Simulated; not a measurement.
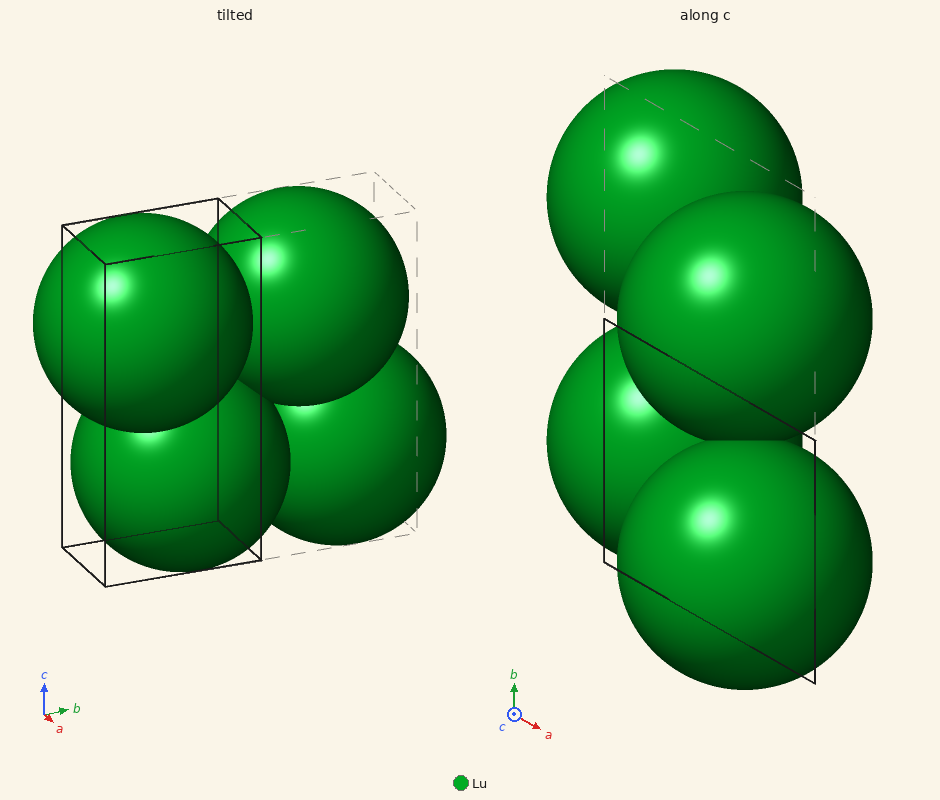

Crystal structure, space-filling style, seen slightly off an axis and along the c axis. The drawing covers 1×2×1 cells, and the solid lines enclose one conventional unit cell.

State composition, symmetry and coordination.

The element is lutetium. Space group: P6_3/mmc (No. 194). Lattice: primitive hexagonal. Its structure type: hexagonal close-packed (Mg type). The cell holds two atoms. Lu bonds to twelve Lu in an anticuboctahedral arrangement.

Its origin is a structure as deposited in the Crystallography Open Database. Earlier steps of the study may have refined or changed the cell and positions. An electronic-structure calculation with the program was run on it.
